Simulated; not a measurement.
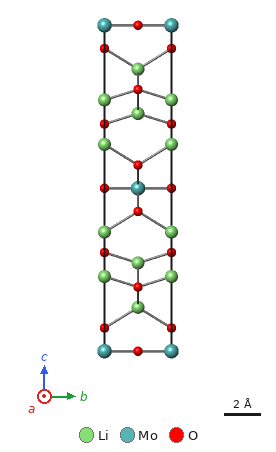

A crystal of Li$_{4}$MoO$_{5}$ (built on the Na4AgCl5-71 type type), before the relaxation. The picture is a ball-and-stick view of the conventional cell (2 times the calculation's cell), seen along the a axis. Lengths and directions refer to the drawn axes.

Method: DFT, r2SCAN+rVV10, plane waves, PAW.

Input file:
```yaml
crystal:
  lattice:
    - [-1.4572986637, 1.8835596269, 9.1629820784]
    - [1.4572986637, -1.8835596269, 9.1629820784]
    - [1.4572986637, 1.8835596269, -9.1629820784]
  atoms:
    - { symbol: Li, position: [0.6345840455, 0.6345840455, 0.0] }
    - { symbol: Li, position: [0.2291333255, 0.2291333255, 0.0] }
    - { symbol: Li, position: [0.7708666745, 0.7708666745, 0.0] }
    - { symbol: Li, position: [0.3654159545, 0.3654159545, 0.0] }
    - { symbol: Mo, position: [0.0, 0.0, 0.0] }
    - { symbol: O, position: [0.3029747345, 0.8029747345, 0.5] }
    - { symbol: O, position: [0.9288686362, 0.4288686362, 0.5] }
    - { symbol: O, position: [0.5, 0.0, 0.5] }
    - { symbol: O, position: [0.0711313638, 0.5711313638, 0.5] }
    - { symbol: O, position: [0.6970252655, 0.1970252655, 0.5] }
kpoints:
  mp_grid: { grid: [10, 10, 10] }
hamiltonian:
  xc: r2scan
  dispersion: rvv10
scf:
  occupations: { method: fermi_dirac, width: 0.03 }
relax:
  f_tol: 0.01
  cell: {}
  max_steps: 120
output:
  write_density: true
  write_potential: true
  elf: true
  volumetric_format: npy
```

Command:
```bash
dft run input.yaml --threads 4 --pin off --max-ram 4608MiB --backend cpu --events-out ev --progress --plain --runs-dir out
```

> What does the optimiser find from here?

After 4 accepted moves (5 points after the start) the energy has fallen by 10.6 meV per cell of the calculation. Largest force component: 0.12 eV/Å at the start, 0.0047 eV/Å at the end. The pressure goes from −0.41 to 0.00 GPa. The SCF was repeated once at an unchanged geometry on a basis and grid sized afresh for the cell, which shifted the energy by 0.5 meV per cell of the calculation at most. The largest moves relative to the cell, 0.019 Å, are those of Li1 and Li4. Li4 goes along +c. Largest moves by element: Li 0.019 Å, O 0.016 Å. Mo stays in place. Cell: a 2.915 → 2.937 Å (+0.8 %), b 3.767 → 3.764 Å (−0.1 %), c 18.326 → 17.988 Å (−1.8 %). Volume −1.1 %. Near-neighbour distances that change, for instance: Li1–O9 2.214 → 2.188 Å, Li1–Li3 2.498 → 2.472 Å, Mo5–Mo5 2.915 → 2.937 Å. Bond angles that change, for instance: O7–Li4–O7 116.6° → 118.7°, Li4–O7–Li4 116.6° → 118.7°. The space group stays Immm (No. 71). Cost: 100 s on 4 threads of Arm Neoverse V2, with other jobs on the host, peak memory 1.2 GiB.

Step by step:

```
step  E − E(0), meV/atom  largest force component, eV/Å  pressure, GPa  volume, Å³/atom                      note
   0                0.00                         0.1238          -0.41           10.061                          
   1               -0.92                         0.0321          -0.31           10.029                          
   2               -1.08                         0.0251           0.02            9.971                          
   3               -1.09                         0.0256          -0.16            9.951                          
   4               -1.11                         0.0049           0.00            9.945                          
   5               -1.06                         0.0047           0.00            9.945  same geometry, new basis
```

The structure at the end:

```
CELL_PARAMETERS angstrom
-1.46873 1.88209 8.99416
1.46873 -1.88209 8.99416
1.46873 1.88209 -8.99416
ATOMIC_POSITIONS crystal
Li 0.63350 0.63350 0.00000
Li 0.22906 0.22906 0.00000
Li 0.77094 0.77094 0.00000
Li 0.36650 0.36650 0.00000
Mo 0.00000 0.00000 0.00000
O 0.30388 0.80388 0.50000
O 0.92850 0.42850 0.50000
O 0.50000 0.00000 0.50000
O 0.07150 0.57150 0.50000
O 0.69612 0.19612 0.50000
```

After the run, drawn alike:

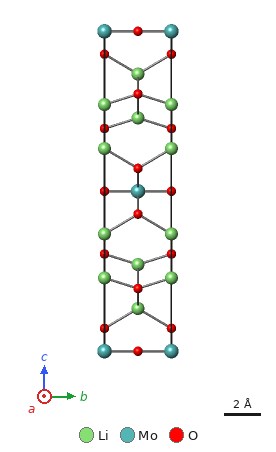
